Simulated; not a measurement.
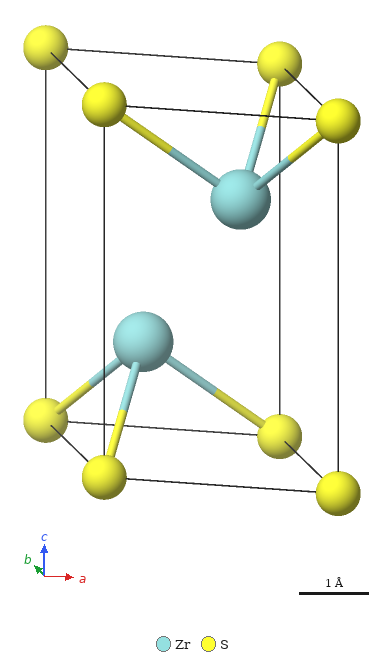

Lattice vibrations of solid Zr2S (a generated structure), at the zone centre. A ball-and-stick model of the cell of the calculation, seen slightly off an axis.

Theory: DFT PBE, scalar-relativistic, plane waves, PAW. Set-up: plane-wave cutoff 420 eV; k-point mesh 18 × 18 × 8; occupations fermi dirac; smearing width 0.15 eV; no spin polarisation.

The frequencies depend somewhat on the k-mesh and the smearing.

List the optical modes.

The calculation's cell holds 3 atoms, so there are 6 optical modes, in 4 levels. The optical modes span E_g + A₁g + E_u + A₂u. No level is unstable.

```json
{"level": "1", "symmetry": "E_g", "frequency (cm⁻¹)": "124", "activity": "Raman-active"}
{"level": "2", "symmetry": "A₁g", "frequency (cm⁻¹)": "163", "activity": "Raman-active"}
{"level": "3", "symmetry": "E_u", "frequency (cm⁻¹)": "321", "activity": "infrared-active"}
{"level": "4", "symmetry": "A₂u", "frequency (cm⁻¹)": "357", "activity": "infrared-active"}
```

In this calculation the crystal has no gap, so free carriers would screen its infrared response.

The displacement patterns (one member of each degenerate set):

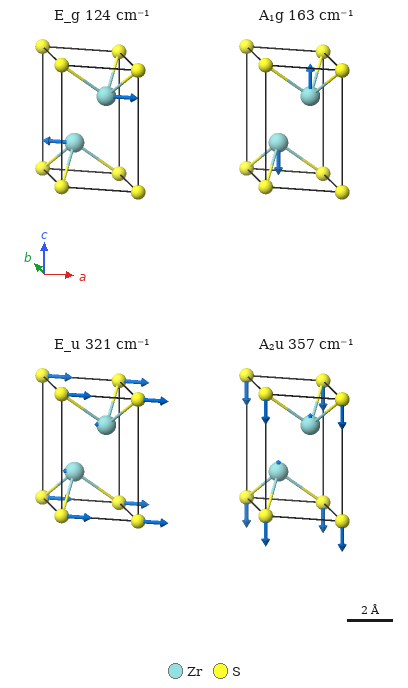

Limits of the set-up: without a dispersion correction the spacing of layers or molecules that only dispersion holds together is unreliable.

Timing: a run of the PBE phonon calculation behind this took 27 min (wall time) on one thread of Arm Neoverse V2, with a peak memory of 1.8 GiB. The command was `dft run input.yaml --threads 1 --pin off --max-ram 2560MiB --backend cpu --events-out ev --progress --plain --runs-dir out`. The host was shared, and the program was a development build.
